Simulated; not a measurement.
## MgO: geometry relaxation

System: MgO (Fm-3m, 2 atoms in the cell).
Method: DFT, PBE, PAW with the program's default frozen-core files, scalar-relativistic, no spin polarisation.

The structure was built on a prototype by a generator; it need not be a known phase. It belongs to a series of runs on one base structure; here: rocksalt relaxed under pressure, PAW files. Figures and captions count atoms from 1; the log counts them from 0 in places.

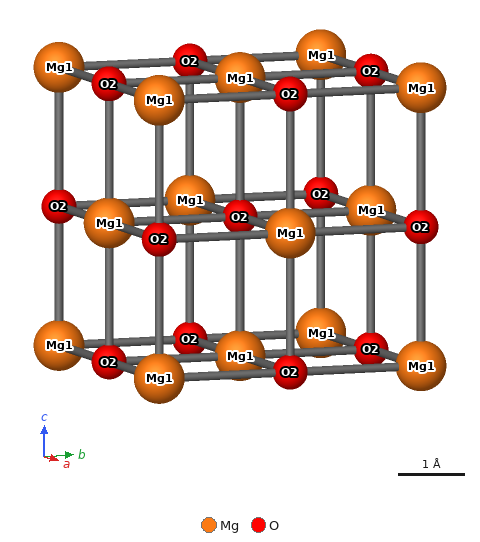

**Figure 1.** The structure as given in the input (ball-and-stick view of the cell 4 times as large as that of the calculation, set on its symmetry axes, seen slightly off an axis; atoms are numbered from 1 in the order of the input).

### Summary

- outcome: converged
- space group (tolerance 0.01 Å): Fm-3m (225)
- electrons treated: 16
- free energy: −2494.1390 eV
- Fermi energy: 10.158 eV
- gap on the k-point mesh: 4.46 eV
- pressure: −0.01 GPa
- final volume: 19.24 Å³
- largest force (length of the vector) at the end: under 0.001 eV/Å
- final cell: a = 3.008 Å, b = 3.008 Å, c = 3.008 Å, α = 60.00°, β = 60.00°, γ = 60.00°
- hardware: 1 thread of Intel Xeon @ 2.50GHz (Skylake/Cascade Lake), 64 GiB of memory available, shared host
- wall time: 5.5 s
- peak memory: 0.36 GiB

### The input
```yaml
crystal:
  lattice:
    - [0.0, 2.12694318, 2.12694318]
    - [2.12694318, 0.0, 2.12694318]
    - [2.12694318, 2.12694318, 0.0]
  atoms:
    - { symbol: Mg, position: [0.0, 0.0, 0.0] }
    - { symbol: O, position: [0.5, 0.5, 0.5] }
kpoints:
  mp_grid: { grid: [15, 15, 15] }
scf:
  occupations: { method: fermi_dirac, width: 0.08 }
hamiltonian:
  xc: pbe
  pseudopotentials: { kind: paw }
output:
  forces: true
  stress: true
  eigenvalues: true
  write_density: true
  write_potential: true
  elf: true
  volumetric_format: npy
relax:
  f_tol: 0.005
  max_steps: 40
  cell: { p_target: -0.0091, stress_tol: 0.03 }
```

Launched with:
```bash
dft run input.yaml --threads 1 --pin off --max-ram 3584MiB --backend cpu --events-out ev --progress --plain --runs-dir out
```

### The program's output
```
Engine: dft, x86_64-unknown-linux-gnu
Pseudopotentials: kind: paw
Pseudopotential: Mg, paw, valence charge 10, recommended cutoff 420 eV (normal), Mg.paw
Pseudopotential: O, paw, valence charge 6, recommended cutoff 420 eV (normal), O.paw
Functional definition: PBE
  parameter kappa = 0.804
  parameter beta = 0.06672455060314922
  exchange = pbe_x(kappa = kappa, mu = beta*pi^2/3)
  correlation = pbe_c(beta = beta)
Crystal: 2 atoms, lattice volume = 19.244 Å³
Basis set: ecut = 420 eV, 339 PW (Γ), exchange–correlation on 48×48×48 points (8 copies of the dense FFT grid, shifted against one another)
Bands: 12, of which v1, the nominal top of the filled ones, is band 8 counted from 1 (7 counted from 0)
Symmetry: 48 space group operations
Space group: Fm-3m (ITA 225), of the structure as read, at distance tolerance 2.7e-5 Å
k-points: 120 of 3375
Non-local potential: Mg, projectors of the file, l = 0: 3, l = 1: 2, l = 2: 1
Non-local potential: O, projectors of the file, l = 0: 2, l = 1: 2, l = 2: 1
PAW form: soft (Blöchl's): semilocal exchange-correlation on the pseudo side does not see the compensation charge
PAW one-centre angular grid: Mg, 110 points (default); XC on 64 Gauss nodes
PAW one-centre angular grid: O, 110 points (default); XC on 64 Gauss nodes
Initial density: superposition of atomic densities (neutral atoms: chi_scale 0, normalization atom), corrected by the library's trained network
Initial wavefunctions: pseudopotential atomic-orbital guess
Functional: x = pbe(κ = 0.804, μ = 0.2195149727645171), c = pbe(β = 0.06672455060314922)
SCF iter   1: F=—  HF=-2494.138770 eV  |F-HF|=—  |Δ(HF+E_count)|=         —  Δρ=6.96e-4  dr2=4.10e-5  ethr=1.77e-3  ⟨swp⟩=5.2  Hψ=8142  notcnv=0
preconditioner: auto → none  [insulator: Δε(μ)=4.461 eV  Ē_g=18.201 eV  σ=0.080 eV  W_gap=1.00  n_scr=8 (ndim 8)  ℏωp=23.9 eV  f_vac=0.000  D(μ)=0.00/eV (n_scr^D=0)  ε∞_Penn≈2.7]
SCF iter   2: F=—  HF=-2494.138915 eV  |F-HF|=—  |Δ(HF+E_count)|=   1.45e-4  Δρ=3.62e-4  dr2=1.03e-5  ethr=2.56e-7  ⟨swp⟩=2.7  Hψ=3603  notcnv=0
SCF iter   3: F=—  HF=-2494.138935 eV  |F-HF|=—  |Δ(HF+E_count)|=   2.07e-5  Δρ=1.98e-4  dr2=2.29e-6  ethr=6.47e-8  ⟨swp⟩=1.9  Hψ=1790  notcnv=0
SCF iter   4: F=—  HF=-2494.138953 eV  |F-HF|=—  |Δ(HF+E_count)|=   1.75e-5  Δρ=3.93e-5  dr2=1.86e-7  ethr=1.43e-8  ⟨swp⟩=2.0  Hψ=1920  notcnv=0
iter 5 did not close the SCF: its close was put off for the readings that it lacked (scf_convergence_deferred on its scf_iter line)
SCF iter   5: F=-2494.138953 eV  HF=-2494.138953 eV  |F-HF|=1.92e-8  |Δ(HF+E_count)|=   7.17e-9  Δρ=1.28e-5  dr2=2.24e-8  ethr=1.16e-9  ⟨swp⟩=2.0  Hψ=1651  notcnv=0
SCF iter   6: F=-2494.138953 eV  HF=-2494.138953 eV  |F-HF|=4.88e-9  |Δ(HF+E_count)|=   4.97e-9  Δρ=6.18e-6  dr2=5.69e-9  ethr=1.40e-10  ⟨swp⟩=5.8  Hψ=6885  notcnv=0
SCF 1 converged in 6 iterations: F = -2494.138953 eV  dr2 = 5.69e-9
  greatest PAW one-centre occupation: 1.000 electrons in one spin orbital (limit 2), on the Mg atom at site 0 (counted from 0), in its partial waves of l = 0
relax step   1: F+E_penalty+E_count = -2494.13895280 eV  Δ(F+E_penalty+E_count) = +0.000e0 eV  max|allowed force component| = 4.431e-29 eV/Å  Δτ_max = 0.0000 Å  P = -0.009 GPa  Ω = 19.244 Å³  (6 SCF iters, dr2 threshold 1.00e-7 eV, accepted)
Initial density: handed on by an earlier stage of this run
Initial wavefunctions: pseudopotential atomic-orbital guess (no wavefunctions were taken with the density)
iter 1 solved again at ethr=1.83e-7 eV; its pass at ethr=3.10e-3 eV (dr2=2.92e-5 eV) is discarded
SCF iter   1: F=—  HF=-2494.138965 eV  |F-HF|=—  |Δ(HF+E_count)|=         —  Δρ=7.46e-6  dr2=8.66e-9  ethr=1.83e-7  ⟨swp⟩=2.9  Hψ=11878  notcnv=0
eigensolver tolerance schedule: the retry pair's looser diagonalisation over-reported the residual by 3374.86 of it (diagonalisation noise at 0.25 of the residual, at the tolerance the schedule requests for it); recorded, not acted on — ethr = c·dr2/N_el stays at c = 1.0e-1
preconditioner: auto → none  [insulator: Δε(μ)=4.460 eV  Ē_g=18.200 eV  σ=0.080 eV  W_gap=1.00  n_scr=8 (ndim 8)  ℏωp=23.9 eV  f_vac=0.000  D(μ)=0.00/eV (n_scr^D=0)  ε∞_Penn≈2.7]
SCF iter   2: F=—  HF=-2494.138953 eV  |F-HF|=—  |Δ(HF+E_count)|=   1.22e-5  Δρ=1.41e-6  dr2=1.61e-10  ethr=5.41e-11  ⟨swp⟩=2.1  Hψ=2414  notcnv=0
SCF iter   3: F=—  HF=-2494.138953 eV  |F-HF|=—  |Δ(HF+E_count)|=  8.46e-11  Δρ=4.24e-7  dr2=2.08e-11  ethr=1.01e-12  ⟨swp⟩=2.3  Hψ=2099  notcnv=0
iter 4 did not close the SCF: its close was put off for the readings that it lacked (scf_convergence_deferred on its scf_iter line)
SCF iter   4: F=-2494.138953 eV  HF=-2494.138953 eV  |F-HF|=4.55e-13  |Δ(HF+E_count)|=  7.73e-12  Δρ=1.11e-7  dr2=1.52e-12  ethr=1.00e-12  ⟨swp⟩=1.0  Hψ=1440  notcnv=0
iter 5 did not close the SCF: its close was put off for the readings that it lacked (scf_convergence_deferred on its scf_iter line)
SCF iter   5: F=-2494.138953 eV  HF=-2494.138953 eV  |F-HF|=0.00e0  |Δ(HF+E_count)|=  1.36e-12  Δρ=4.36e-9  dr2=1.19e-15  ethr=1.00e-12  ⟨swp⟩=1.0  Hψ=1440  notcnv=0
iter 6 did not close the SCF: its close was put off for the readings that it lacked (scf_convergence_deferred on its scf_iter line)
SCF iter   6: F=-2494.138953 eV  HF=-2494.138953 eV  |F-HF|=4.55e-13  |Δ(HF+E_count)|=  4.55e-13  Δρ=7.27e-10  dr2=4.42e-17  ethr=1.00e-12  ⟨swp⟩=1.0  Hψ=1440  notcnv=0
iter 7 did not close the SCF: its close was put off for the readings that it lacked (scf_convergence_deferred on its scf_iter line)
SCF iter   7: F=-2494.138953 eV  HF=-2494.138953 eV  |F-HF|=0.00e0  |Δ(HF+E_count)|=    0.00e0  Δρ=2.07e-10  dr2=8.58e-18  ethr=1.00e-12  ⟨swp⟩=1.0  Hψ=1440  notcnv=0
SCF iter   8: F=-2494.138953 eV  HF=-2494.138953 eV  |F-HF|=4.55e-13  |Δ(HF+E_count)|=    0.00e0  Δρ=7.93e-11  dr2=1.05e-18  ethr=1.00e-12  ⟨swp⟩=2.0  Hψ=3772  notcnv=0
SCF 2 converged in 8 iterations: F = -2494.138953 eV  dr2 = 1.05e-18
relax step   2: F+E_penalty+E_count = -2494.13895280 eV  Δ(F+E_penalty+E_count) = -3.153e-9 eV  max|allowed force component| = 7.205e-29 eV/Å  Δτ_max = 0.0000 Å  P = -0.009 GPa  Ω = 19.244 Å³  stress off target by 3.71e-4 GPa  SCF on the basis re-selected at this cell (its energy is not comparable with the rows above)  (8 SCF iters)
```

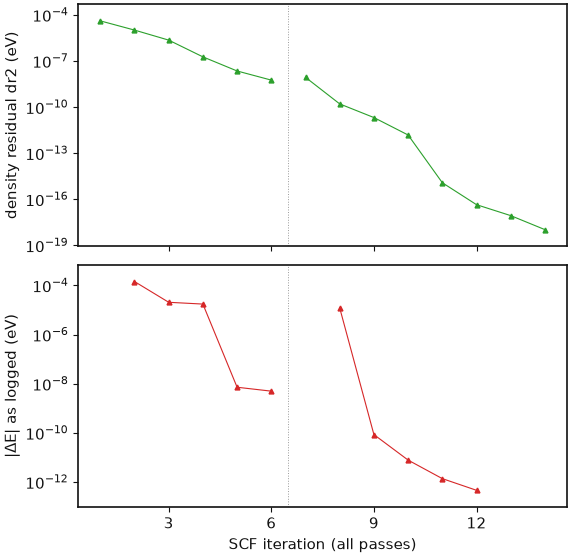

**Figure 2.** Convergence of the self-consistent field: density residual dr2 and size of the energy change against the SCF iteration. The dotted lines part the SCF passes of the relaxation: geometry steps, rejected trials and re-solves on a re-selected basis. The passes take 6 and 8 iterations.

```
basis re-selected at this cell: Δ(F+E_penalty+E_count) = -3.153e-9 eV, ΔP = +0.000 GPa vs the last step (what re-selecting the basis moved, of the pressure what is left beyond the Pulay correction that the steps carried, after the strain that the cell walked since its last selection, with what the two solves' SCF thresholds leave and, on support functions, any second-order correction that the steps lacked; it is no measure of the basis error at this ecutwfc). This SCF's stress stands 3.71e-4 GPa from its target on what of the cell is left free (relax.cell.stress_tol is 3.00e-2 GPa) and its largest allowed force component is 7.20e-29 eV/Å (relax.f_tol is 5.00e-3 eV/Å): within both
SCF converged after 8 iterations
Free energy (F): -2494.138953 eV
Harris-Foulkes:  -2494.138953 eV  (|F-HF|=4.55e-13)
Internal energy: -2494.138953 eV  (E = F + TS)
E sigma→0 (E₀):  -2494.138953 eV
Fermi energy:    10.158396 eV
--- Per-component energies (eV) ---
  E_band       = -298.671353
  E_kinetic    = 255.001952
  E_local      = -1621.031017  (includes V_loc(G=0)·N_el)
  E_nonlocal   = 142.755319
  E_hartree    = 560.988384
  E_xc         = -105.022290
  E_vxc        = -134.565526  (∫ρ·V_xc dr)
  E_paw        = -450.144180  (= ΣΔE_a)
  E_vpaw       = -62.811321  (= ΣTr[D̂ρ^β])
  E_aug_tail   = 0.002471  (compensation charges beyond the density's cutoff)
  E_ewald      = -1276.689593
  E_smearing   = -0.000000  (= −TS)
  E_closure    = 0.000000  (closes the sum)
  Σ components = -2494.138953   (vs F -2494.138953, Δ=0.00e0)
--- Forces (eV/Å), atoms counted from 1 ---
  atom   1  Mg    -0.00000000     0.00000000    -0.00000000
  atom   2  O      0.00000000    -0.00000000     0.00000000
  max |Σ_I F_I| component: 1.34e-28 eV/Å
--- Stress (GPa, compression-positive) ---
       -0.008729      -0.000000      -0.000000
       -0.000000      -0.008729      -0.000000
        0.000000       0.000000      -0.008729
  P = ⅓ Tr σ = -0.0087 GPa (-0.087 kbar)
--- Band table (eV; the first three rows and the last of 120) ---
  k-point 0: bands = ["-64.6296", "-31.3540", "-31.3540", "-31.3540", "-9.3318", "7.7730", "7.7730", "7.7730", "12.2331", "23.4230", "23.4230", "23.4230"]
  k-point 1: bands = ["-64.6292", "-31.3574", "-31.3544", "-31.3544", "-9.2854", "7.4624", "7.7434", "7.7434", "12.5378", "22.7482", "23.5285", "23.5285"]
  k-point 2: bands = ["-64.6283", "-31.3668", "-31.3554", "-31.3554", "-9.1512", "6.7266", "7.6625", "7.6625", "13.2490", "21.6096", "23.8021", "23.8021"]
  k-point 119: bands = ["-64.6197", "-31.4010", "-31.3983", "-31.3802", "-7.8254", "4.8204", "4.9977", "6.1383", "18.9638", "19.4140", "19.5989", "23.0853"]
--- Relaxed structure (1 steps of the walk, 1 accepted, 1 SCFs on fresh bases) ---
  F+E_penalty+E_count = -2494.13895280 eV   max|allowed force component| = 7.205e-29 eV/Å   (the final SCF, on the basis selected at the relaxed cell)
  cell:  # Å, volume = 19.2441 Å³
    - [0.0, 2.12694318, 2.12694318]
    - [2.12694318, 0.0, 2.12694318]
    - [2.12694318, 2.12694318, 0.0]
  atoms:
    - { symbol: Mg, position: [0.0, 0.0, 0.0] }
    - { symbol: O, position: [0.49999999999999994, 0.49999999999999994, 0.49999999999999994] }
```

### File v_z.tsv
```
# z_ang	v_es[eV]	v_tot[eV]
# format = dft-planar-average/11
# xc	pbe
# density_cutoff_ev	1680
# datasets	Mg=:simpson_from_first_knot:soft	O=:simpson_from_first_knot:soft
# lattice	0.000000000	2.126943180	2.126943180
# lattice	2.126943180	0.000000000	2.126943180
# lattice	2.126943180	2.126943180	0.000000000
# sites	2
# site	12	0.000000000	0.000000000	0.000000000
# site	8	2.126943180	2.126943180	2.126943180
0.000000	-2.652737e0	-1.218821e1
0.125331	-2.221673e0	-1.178572e1
0.250663	-9.943468e-1	-1.063159e1
0.375994	7.969195e-1	-8.944156e0
0.501325	2.869058e0	-6.999245e0
0.626657	4.723444e0	-5.305234e0
0.751988	5.659580e0	-4.614028e0
0.877319	5.695652e0	-4.926024e0
1.002651	5.283445e0	-5.737257e0
1.127982	4.696058e0	-6.734474e0
1.253313	4.104966e0	-7.696831e0
1.378645	3.678715e0	-8.362426e0
1.503976	3.526169e0	-8.589365e0
1.629307	3.678715e0	-8.362426e0
1.754639	4.104966e0	-7.696831e0
1.879970	4.696058e0	-6.734474e0
2.005301	5.283445e0	-5.737257e0
2.130633	5.695652e0	-4.926024e0
2.255964	5.659580e0	-4.614028e0
2.381295	4.723444e0	-5.305234e0
2.506627	2.869058e0	-6.999245e0
2.631958	7.969195e-1	-8.944156e0
2.757289	-9.943468e-1	-1.063159e1
2.882621	-2.221673e0	-1.178572e1
```

### Trajectory as extended XYZ (Å, eV, eV/Å), 2 frames, from step=1 to step=2
```
2
Lattice="0.0000 2.1269 2.1269 2.1269 0.0000 2.1269 2.1269 2.1269 0.0000" Properties=species:S:1:pos:R:3:forces:R:3 step=1 energy=-2494.13895 pressure_GPa=-0.01
Mg    0.0000    0.0000    0.0000    0.0000   0.0000   0.0000
O     2.1269    2.1269    2.1269    0.0000   0.0000   0.0000
2
Lattice="0.0000 2.1269 2.1269 2.1269 0.0000 2.1269 2.1269 2.1269 0.0000" Properties=species:S:1:pos:R:3:forces:R:3 step=2 energy=-2494.13895 pressure_GPa=-0.01
Mg    0.0000    0.0000    0.0000    0.0000   0.0000   0.0000
O     2.1269    2.1269    2.1269    0.0000   0.0000   0.0000
```

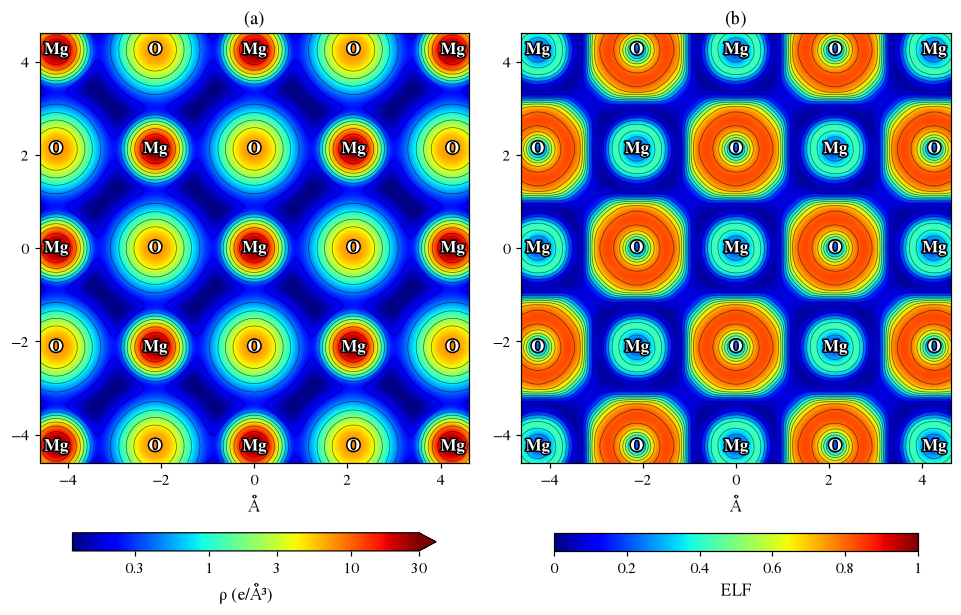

**Figure 3.** (a) valence pseudo-density; (b) ELF on the (100) plane of the conventional cell. Mg–O (2.13 Å): the density is about 0.32 e/Å³ at the midpoint; the ELF is about 0.35 at the midpoint, which marks a largely ionic contact. Away from the nuclei the density in this plane falls to 0.11 e/Å³ at its lowest. The plotted fields are those of the smooth pseudo-waves, so they aren't physical inside the PAW spheres.

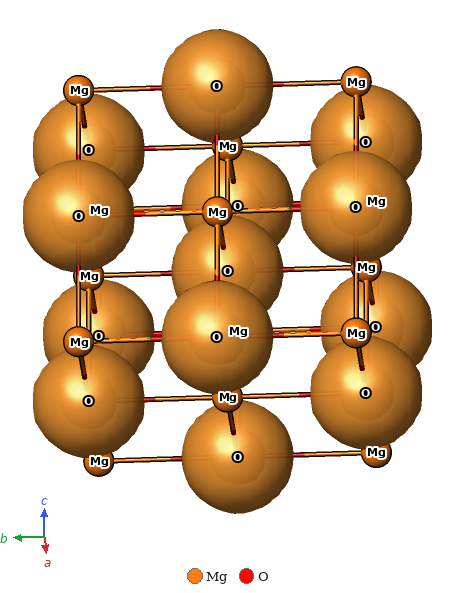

**Figure 4.** Isosurface of the ELF at 0.75 (orange), seen at an oblique angle. Core shells and regions of very low density are left out. Sticks mark near contacts. The outline is the cell set on symmetry axes.
